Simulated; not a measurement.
# Run report: In3GaP4, geometry relaxation (part 2 of 2)

The same run, continued: In3GaP4 (P-43m, 8 atoms in the cell); DFT, PBE, plane waves, PAW, no spin polarisation; cutoff 420 eV, 4×4×4 k-mesh, Fermi–Dirac smearing of 0.02 eV. The structure was built on a prototype by a generator; it need not be a known phase.

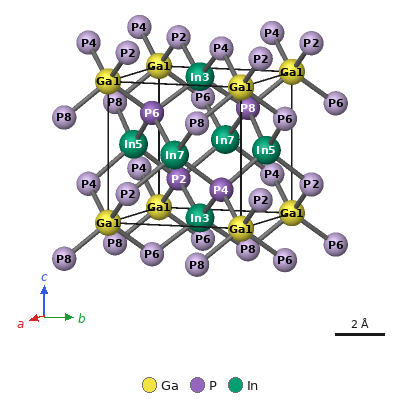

**Figure 1.** The geometry at step 3 of the log (ball-and-stick view of the cell of the calculation, seen slightly off an axis; neighbours outside the cell are drawn fainter; atoms are numbered from 1 in the order of the input).

**Output, continued**
```
  k-point 0: bands = ["-8.0299", "-8.0299", "-8.0299", "-7.9436", "-7.9436", "-7.7080", "-7.7080", "-7.7080", "-7.5617", "-7.5617", "-7.5617", "-7.5306", "-7.5047", "-7.5047", "-7.5047", "-7.4795", "-7.4795", "-7.4650", "-7.4650", "-7.4174", "-4.9573", "-2.6197", "-2.6197", "-2.6197", "0.1991", "0.9556", "0.9556", "4.1294", "4.1294", "4.1294", "4.3478", "4.3478", "4.3478", "6.4966", "6.4966", "6.4966", "7.1201", "8.3383", "8.3383", "8.3383", "8.5826", "8.5826", "8.8709", "10.5751"]
  k-point 1: bands = ["-8.0278", "-8.0273", "-8.0273", "-7.9433", "-7.9430", "-7.7030", "-7.6981", "-7.6981", "-7.5767", "-7.5621", "-7.5621", "-7.5220", "-7.5220", "-7.5216", "-7.5058", "-7.4794", "-7.4714", "-7.4712", "-7.4644", "-7.4246", "-4.7309", "-3.1775", "-2.5857", "-2.5857", "0.4196", "1.0469", "1.5888", "3.8221", "3.8901", "3.8901", "3.9414", "4.4967", "4.4967", "4.9434", "6.0278", "6.0278", "8.4194", "8.5841", "9.0476", "9.2248", "9.2248", "9.4851", "9.6421", "9.9782"]
  k-point 2: bands = ["-8.0256", "-8.0246", "-8.0246", "-7.9430", "-7.9424", "-7.6965", "-7.6865", "-7.6865", "-7.5926", "-7.5538", "-7.5538", "-7.5497", "-7.5497", "-7.5077", "-7.5066", "-7.4864", "-7.4759", "-7.4663", "-7.4558", "-7.4365", "-4.1943", "-3.9643", "-2.5510", "-2.5510", "0.5346", "1.1537", "3.0188", "3.1404", "3.5817", "3.6363", "3.6363", "3.6866", "4.9964", "4.9964", "5.3078", "5.3078", "8.8934", "8.9139", "9.5745", "9.7496", "10.8087", "10.8176", "10.8438", "10.8438"]
  k-point 9: bands = ["-8.0245", "-8.0245", "-8.0245", "-7.9430", "-7.9430", "-7.7224", "-7.6538", "-7.6538", "-7.6538", "-7.5666", "-7.5666", "-7.5666", "-7.5457", "-7.5457", "-7.4813", "-7.4813", "-7.4813", "-7.4399", "-7.4399", "-7.4399", "-3.3948", "-3.2501", "-3.2501", "-3.2501", "0.5689", "0.8713", "0.8713", "0.8713", "5.3115", "5.3115", "5.3115", "5.6649", "5.6649", "5.6649", "5.7786", "5.7786", "7.5358", "8.0209", "8.0209", "8.0209", "11.1088", "11.1088", "11.1692", "11.1692"]
--- Relaxed structure (4 steps of the walk, 4 accepted, 1 SCFs on fresh bases) ---
  F+E_penalty+E_count = -23601.44083001 eV   max|allowed force component| = 6.230e-4 eV/Å   (the final SCF, on the basis selected at the relaxed cell)
  cell:  # Å, volume = 199.5695 Å³
    - [5.843836179491577, -1.5407439555097885e-33, -1.0014835710813625e-32]
    - [-1.2839532962581573e-33, 5.843836179491577, -9.62964972193618e-34]
    - [-6.933347799794048e-33, 6.419766481290789e-35, 5.843836179491577]
  atoms:
    - { symbol: Ga, position: [6.030093711439034e-19, 3.2225602020645775e-19, -4.882666972825149e-21] }
    - { symbol: P, position: [0.2391678205905912, 0.2391678205905912, 0.2391678205905912] }
    - { symbol: In, position: [0.5, 0.5, -4.882666972825122e-21] }
    - { symbol: P, position: [0.7608321794094091, 0.7608321794094091, 0.2391678205905912] }
    - { symbol: In, position: [0.5, 3.222560202064579e-19, 0.5] }
    - { symbol: P, position: [0.7608321794094091, 0.2391678205905912, 0.7608321794094091] }
    - { symbol: In, position: [6.030093711439033e-19, 0.5, 0.5] }
    - { symbol: P, position: [0.2391678205905912, 0.7608321794094091, 0.7608321794094091] }
```

**File rho_z.tsv**
```
# z_ang	rho[e/angstrom^3]
# format = dft-planar-average/11
# lattice	5.843836179	-0.000000000	-0.000000000
# lattice	-0.000000000	5.843836179	-0.000000000
# lattice	-0.000000000	0.000000000	5.843836179
# sites	8
# site	31	0.000000000	0.000000000	-0.000000000
# site	15	1.397657563	1.397657563	1.397657563
# site	49	2.921918090	2.921918090	-0.000000000
# site	15	4.446178617	4.446178617	1.397657563
# site	49	2.921918090	0.000000000	2.921918090
# site	15	4.446178617	1.397657563	4.446178617
# site	49	0.000000000	2.921918090	2.921918090
# site	15	1.397657563	4.446178617	4.446178617
0.000000	9.004791e-1
0.146096	7.882586e-1
0.292192	5.638223e-1
0.438288	3.864299e-1
0.584384	2.913492e-1
0.730480	2.486563e-1
0.876575	2.298807e-1
1.022671	2.183310e-1
1.168767	2.083675e-1
1.314863	2.016312e-1
1.460959	1.999370e-1
1.607055	2.033443e-1
1.753151	2.098791e-1
1.899247	2.167377e-1
2.045343	2.262142e-1
2.191439	2.526109e-1
2.337534	3.156412e-1
2.483630	4.226013e-1
2.629726	5.549880e-1
2.775822	6.691650e-1
2.921918	7.148948e-1
3.068014	6.691650e-1
3.214110	5.549880e-1
3.360206	4.226013e-1
3.506302	3.156412e-1
3.652398	2.526109e-1
3.798494	2.262142e-1
3.944589	2.167377e-1
4.090685	2.098791e-1
4.236781	2.033443e-1
4.382877	1.999370e-1
4.528973	2.016312e-1
4.675069	2.083675e-1
4.821165	2.183310e-1
4.967261	2.298807e-1
5.113357	2.486563e-1
5.259453	2.913492e-1
5.405548	3.864299e-1
5.551644	5.638223e-1
5.697740	7.882586e-1
```

**File v_z.tsv**
```
# z_ang	v_es[eV]	v_tot[eV]
# format = dft-planar-average/11
# xc	pbe
# density_cutoff_ev	1680
# datasets	Ga=:simpson_from_first_knot:soft	P=:simpson_from_first_knot:soft	In=:simpson_from_first_knot:soft
# lattice	5.843836179	-0.000000000	-0.000000000
# lattice	-0.000000000	5.843836179	-0.000000000
# lattice	-0.000000000	0.000000000	5.843836179
# sites	8
# site	31	0.000000000	0.000000000	-0.000000000
# site	15	1.397657563	1.397657563	1.397657563
# site	49	2.921918090	2.921918090	-0.000000000
# site	15	4.446178617	4.446178617	1.397657563
# site	49	2.921918090	0.000000000	2.921918090
# site	15	4.446178617	1.397657563	4.446178617
# site	49	0.000000000	2.921918090	2.921918090
# site	15	1.397657563	4.446178617	4.446178617
0.000000	3.372203e0	-6.205105e0
0.146096	3.441499e0	-6.105363e0
0.292192	3.641574e0	-5.813363e0
0.438288	3.942704e0	-5.366390e0
0.584384	4.204502e0	-4.922871e0
0.730480	4.172236e0	-4.788645e0
0.876575	3.736198e0	-5.133365e0
1.022671	2.988395e0	-5.890525e0
1.168767	2.241282e0	-6.717960e0
1.314863	1.817984e0	-7.208809e0
1.460959	1.817585e0	-7.200794e0
1.607055	2.250929e0	-6.672926e0
1.753151	3.054143e0	-5.740951e0
1.899247	3.995037e0	-4.730020e0
2.045343	4.583150e0	-4.171718e0
2.191439	4.497172e0	-4.411647e0
2.337534	3.869355e0	-5.301442e0
2.483630	3.082404e0	-6.373850e0
2.629726	2.425266e0	-7.270562e0
2.775822	2.010964e0	-7.835880e0
2.921918	1.874860e0	-8.022430e0
3.068014	2.010964e0	-7.835880e0
3.214110	2.425266e0	-7.270562e0
3.360206	3.082404e0	-6.373850e0
3.506302	3.869355e0	-5.301442e0
3.652398	4.497172e0	-4.411647e0
3.798494	4.583150e0	-4.171718e0
3.944589	3.995037e0	-4.730020e0
4.090685	3.054143e0	-5.740951e0
4.236781	2.250929e0	-6.672926e0
4.382877	1.817585e0	-7.200794e0
4.528973	1.817984e0	-7.208809e0
4.675069	2.241282e0	-6.717960e0
4.821165	2.988395e0	-5.890525e0
4.967261	3.736198e0	-5.133365e0
5.113357	4.172236e0	-4.788645e0
5.259453	4.204502e0	-4.922871e0
5.405548	3.942704e0	-5.366390e0
5.551644	3.641574e0	-5.813363e0
5.697740	3.441499e0	-6.105363e0
```

**Trajectory as extended XYZ (Å, eV, eV/Å), 5 frames, from step=1 to step=5**
```
8
Lattice="5.5513 0.0000 0.0000 0.0000 5.5513 0.0000 0.0000 0.0000 5.5513" Properties=species:S:1:pos:R:3:forces:R:3 step=1 energy=-23599.96982 pressure_GPa=14.99
Ga    0.0000    0.0000    0.0000    0.0000   0.0000   0.0000
P     1.3878    1.3878    1.3878   -0.9490  -0.9490  -0.9490
In    2.7756    2.7756    0.0000    0.0000   0.0000   0.0000
P     4.1635    4.1635    1.3878    0.9490   0.9490  -0.9490
In    2.7756    0.0000    2.7756    0.0000   0.0000   0.0000
P     4.1635    1.3878    4.1635    0.9490  -0.9490   0.9490
In    0.0000    2.7756    2.7756    0.0000   0.0000   0.0000
P     1.3878    4.1635    4.1635   -0.9490   0.9490   0.9490
8
Lattice="5.8268 0.0000 0.0000 0.0000 5.8268 0.0000 0.0000 0.0000 5.8268" Properties=species:S:1:pos:R:3:forces:R:3 step=2 energy=-23601.42694 pressure_GPa=0.56
Ga    0.0000    0.0000    0.0000    0.0000   0.0000   0.0000
P     1.3894    1.3894    1.3894    0.0432   0.0432   0.0432
In    2.9134    2.9134    0.0000    0.0000   0.0000   0.0000
P     4.4374    4.4374    1.3894   -0.0432  -0.0432   0.0432
In    2.9134    0.0000    2.9134    0.0000   0.0000   0.0000
P     4.4374    1.3894    4.4374   -0.0432   0.0432  -0.0432
In    0.0000    2.9134    2.9134    0.0000   0.0000   0.0000
P     1.3894    4.4374    4.4374    0.0432  -0.0432  -0.0432
8
Lattice="5.8391 0.0000 0.0000 0.0000 5.8391 0.0000 0.0000 0.0000 5.8391" Properties=species:S:1:pos:R:3:forces:R:3 step=3 energy=-23601.43042 pressure_GPa=0.16
Ga    0.0000    0.0000    0.0000    0.0000   0.0000   0.0000
P     1.3957    1.3957    1.3957    0.0076   0.0076   0.0076
In    2.9196    2.9196    0.0000    0.0000   0.0000   0.0000
P     4.4434    4.4434    1.3957   -0.0076  -0.0076   0.0076
In    2.9196    0.0000    2.9196    0.0000   0.0000   0.0000
P     4.4434    1.3957    4.4434   -0.0076   0.0076  -0.0076
In    0.0000    2.9196    2.9196    0.0000   0.0000   0.0000
P     1.3957    4.4434    4.4434    0.0076  -0.0076  -0.0076
8
Lattice="5.8438 0.0000 0.0000 0.0000 5.8438 0.0000 0.0000 0.0000 5.8438" Properties=species:S:1:pos:R:3:forces:R:3 step=4 energy=-23601.43058 pressure_GPa=0.01
Ga    0.0000    0.0000    0.0000    0.0000   0.0000   0.0000
P     1.3977    1.3977    1.3977   -0.0004  -0.0004  -0.0004
In    2.9219    2.9219    0.0000    0.0000   0.0000   0.0000
P     4.4462    4.4462    1.3977    0.0004   0.0004  -0.0004
In    2.9219    0.0000    2.9219    0.0000   0.0000   0.0000
P     4.4462    1.3977    4.4462    0.0004  -0.0004   0.0004
In    0.0000    2.9219    2.9219    0.0000   0.0000   0.0000
P     1.3977    4.4462    4.4462   -0.0004   0.0004   0.0004
8
Lattice="5.8438 0.0000 0.0000 0.0000 5.8438 0.0000 0.0000 0.0000 5.8438" Properties=species:S:1:pos:R:3:forces:R:3 step=5 energy=-23601.44083 pressure_GPa=0.04
Ga    0.0000    0.0000    0.0000    0.0000   0.0000   0.0000
P     1.3977    1.3977    1.3977   -0.0006  -0.0006  -0.0006
In    2.9219    2.9219    0.0000    0.0000   0.0000   0.0000
P     4.4462    4.4462    1.3977    0.0006   0.0006  -0.0006
In    2.9219    0.0000    2.9219    0.0000   0.0000   0.0000
P     4.4462    1.3977    4.4462    0.0006  -0.0006   0.0006
In    0.0000    2.9219    2.9219    0.0000   0.0000   0.0000
P     1.3977    4.4462    4.4462   -0.0006   0.0006   0.0006
```

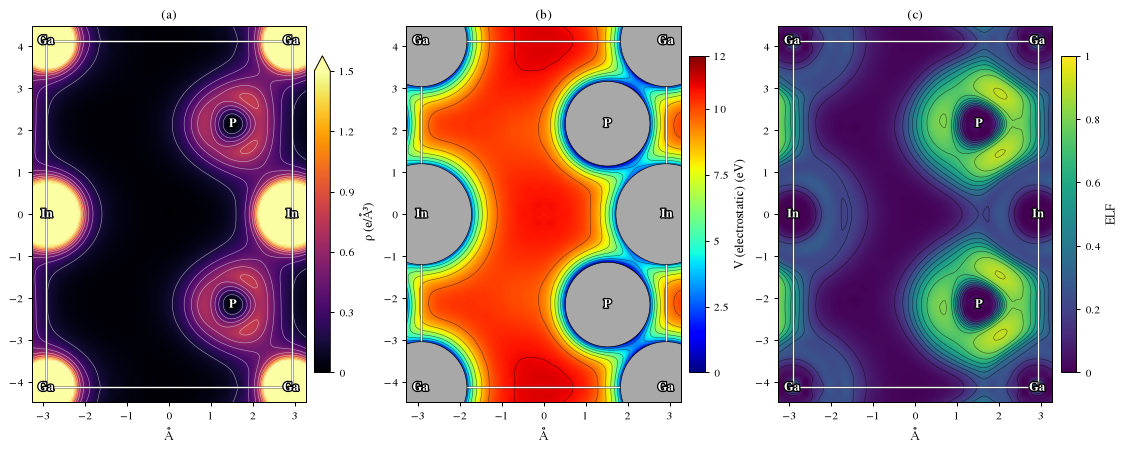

**Figure 2.** (a) valence pseudo-density; (b) electrostatic potential (local pseudopotential plus Hartree) felt by an electron; (c) electron localisation function on the (101) plane of the conventional cell. Grey discs, where drawn, cover atomic cores. The section cuts through Ga, P and In sites. Ga–P (2.42 Å): ρ at the midpoint is about 0.49 e/Å³; the ELF is about 0.75 at the midpoint. In–P (2.57 Å): ρ is about 0.44 e/Å³ halfway; the ELF is about 0.55 at the midpoint. Away from the nuclei the density in this plane falls to 0.008 e/Å³ at its lowest. The strong features right at Ga lie inside the PAW spheres (semicore, d or f shells) and say nothing about bonding. Outside the cores the potential energy rises away from the atoms and is highest about 2.4 Å from the nearest atoms; outside the discs it spans about 10 eV, and its zero is arbitrary. The plotted fields are those of the smooth pseudo-waves, so they aren't physical inside the PAW spheres.

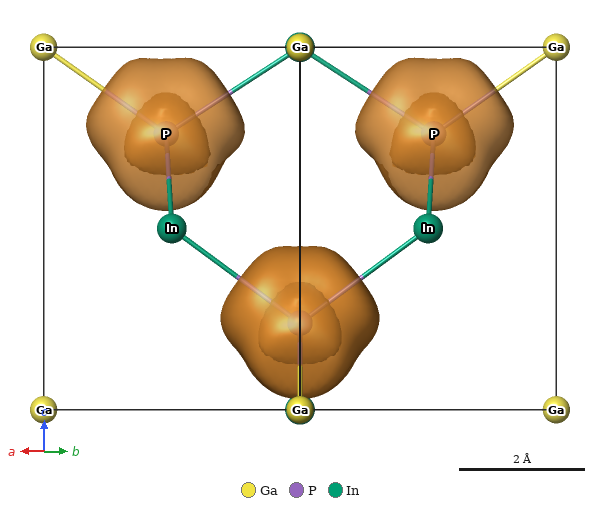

**Figure 3.** Isosurface of the electron localisation function at 0.7 (orange), seen along [110]. Only the valence region is drawn (cores and ρ < 0.01 e/Å³ removed). Sticks mark near contacts. The outline is the cell set on symmetry axes. Profiles from the grid: Ga–P (2.42 Å): the ELF is about 0.75 at the midpoint. In–P (2.57 Å): the ELF is about 0.55 at the midpoint.

The run was set up as follows.

**The input**
```yaml
crystal:
  lattice:
    - [5.5512805733, 0.0, 0.0]
    - [0.0, 5.5512805733, 0.0]
    - [0.0, 0.0, 5.5512805733]
  atoms:
    - { symbol: Ga, position: [0.0, 0.0, 0.0] }
    - { symbol: P, position: [0.25, 0.25, 0.25] }
    - { symbol: In, position: [0.5, 0.5, 0.0] }
    - { symbol: P, position: [0.75, 0.75, 0.25] }
    - { symbol: In, position: [0.5, 0.0, 0.5] }
    - { symbol: P, position: [0.75, 0.25, 0.75] }
    - { symbol: In, position: [0.0, 0.5, 0.5] }
    - { symbol: P, position: [0.25, 0.75, 0.75] }
kpoints:
  mp_grid: { grid: [4, 4, 4] }
hamiltonian:
  xc: pbe
scf:
  occupations: { method: fermi_dirac, width: 0.02 }
relax:
  f_tol: 0.005
  cell: {}
output:
  write_density: true
  write_potential: true
  elf: true
  volumetric_format: npy
```

Run as:
```bash
dft run input.yaml --threads 4 --pin off --max-ram 6451MiB --backend cpu --events-out ev --progress --plain --runs-dir out
```

**Summary**

- outcome: converged
- space group (tolerance 0.01 Å): P-43m (215)
- electrons treated: 72
- free energy: −23601.4408 eV
- Fermi energy: 6.819 eV
- band gap: 0.62 eV
- pressure: 0.04 GPa
- final volume: 199.57 Å³
- largest force (length of the vector) at the end: 0.001 eV/Å
- final cell: a = 5.844 Å, b = 5.844 Å, c = 5.844 Å, α = 90.00°, β = 90.00°, γ = 90.00°
- hardware: 4 threads of AMD EPYC (Zen 5), 24 GiB of memory available, shared host
- wall time: 4.1 s (CPU time 15 s)
- peak memory: 0.62 GiB
